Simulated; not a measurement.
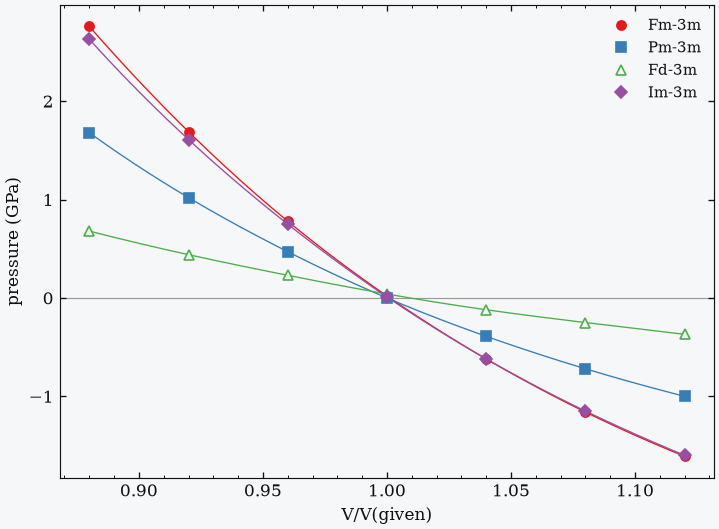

The picture above shows the pressure against V/V(given), with one curve for each structure, for Ca.

Calculation: plane-wave DFT, scalar-relativistic PAW made under PBE with cores redone for the functional, no dispersion; the given relaxed cell is scaled uniformly, energy at zero smearing counts from the unscaled cell, pressure at the given Fermi-Dirac smearing is positive in compression. Level: PBE, no spin polarisation.

wave cutoff 420 eV; smearing width 0.1 eV.

Settings that differ: Fm-3m: k mesh 16×16×16; Pm-3m: k mesh 15×15×15; Fd-3m: k mesh 11×11×11; Im-3m: k mesh 17×17×17; V(given) differs: Fm-3m 42.17 Å³/atom, Pm-3m 43.80 Å³/atom, Fd-3m 78.89 Å³/atom, Im-3m 42.14 Å³/atom.

### Order the curves by fitted bulk modulus, smallest first.

Fd-3m 4.1, Pm-3m 10.9, Im-3m 16.6, Fm-3m 17.4 GPa.

### For Fm-3m: how does the pressure vary with V/V(given)?

It falls from 2.76 GPa at V/V(given) 0.88 to −1.61 GPa at 1.12, and changes sign near 1.00.

### For Pm-3m: what does the pressure do across the range?

It falls from 1.68 GPa at V/V(given) 0.88 to −1.00 GPa at 1.12, and changes sign near 1.00.

### For Fd-3m: read off the course of the pressure.

It falls from 0.68 GPa at V/V(given) 0.88 to −0.37 GPa at 1.12, and changes sign near 1.01.

### For Im-3m: what does the pressure do across the range?

It falls from 2.63 GPa at V/V(given) 0.88 to −1.60 GPa at 1.12, and changes sign near 1.00.

Cost: 28 timed runs behind this (PBE equation of state) took 2.6 to 15 s of wall time each (median 4.7 s), on one thread (processor not recorded). The program was a development build.
